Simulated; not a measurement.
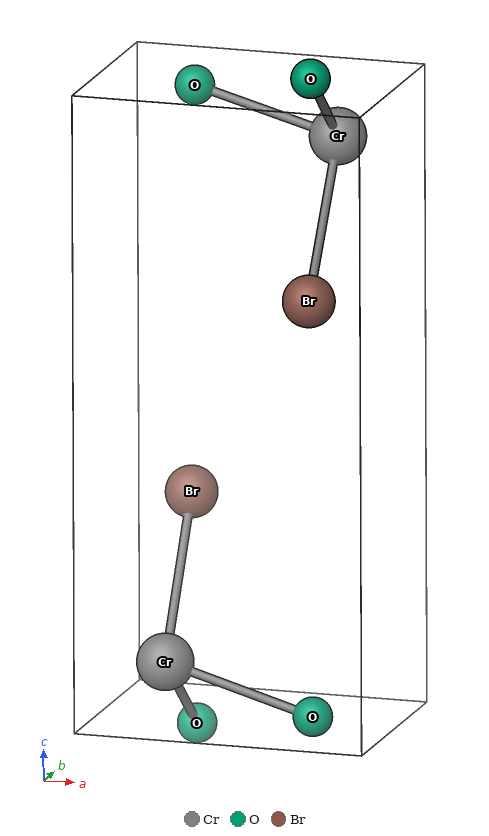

A ball-and-stick picture of a crystal structure, seen slightly off an axis. Lines trace the edges of the simulation cell.

```
CELL_PARAMETERS angstrom
3.88177 -0.00092 -0.02951
-0.00077 3.21629 -0.02157
-0.06386 -0.05578 8.55733
ATOMIC_POSITIONS crystal
Cr 0.25885 0.25922 0.09986
Cr 0.75348 0.75574 0.89921
O 0.25681 0.75171 0.96276
O 0.76994 0.26778 0.03093
Br 0.23932 0.75726 0.32406
Br 0.76303 0.25903 0.68239
```

Run with DFT, PAW plane waves, r2SCAN and these settings: plane waves up to 500 eV, 5×6×2 k-mesh, Fermi-Dirac smearing of 0.1 eV, collinear spins.

What does the calculation find for the magnetism?

Answer. In the lowest state found: ferromagnetic (within this cell). Site moments: 2 Cr +2.4 to +2.5 μB. The net spin moment of the whole cell is 6.0 μB, including what lies between the atoms and on sites without an arrow.

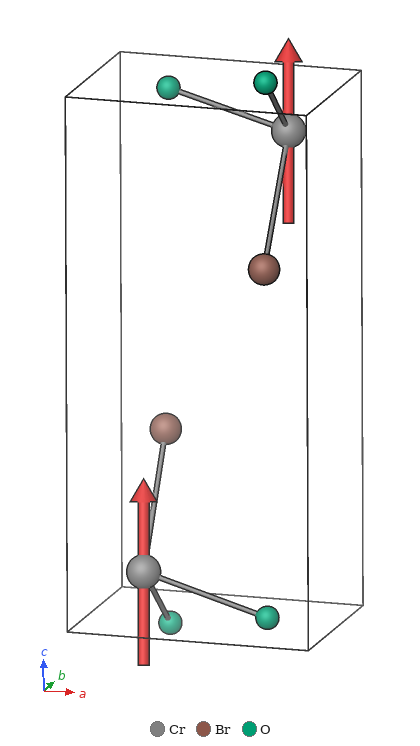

Arrows are the site magnetic moments above 0.25 μB (those induced on non-metal atoms are left out); longer means larger, and red and blue are up and down (without spin-orbit coupling the axis itself is arbitrary).

The model is a known structure type with the cell strained and the atoms shaken on purpose; its atoms and cell weren't optimised. A calculation with the program used it as input.

At this level of theory the cell isn't at rest (force components up to 1.7 eV/Å), so its distances can differ from those at equilibrium, the more so the softer the solid, and its magnetic state may change on relaxation.

The run behind this (6 atoms in its input) needed 2.8 min on one thread (processor not recorded). The program was a development build.
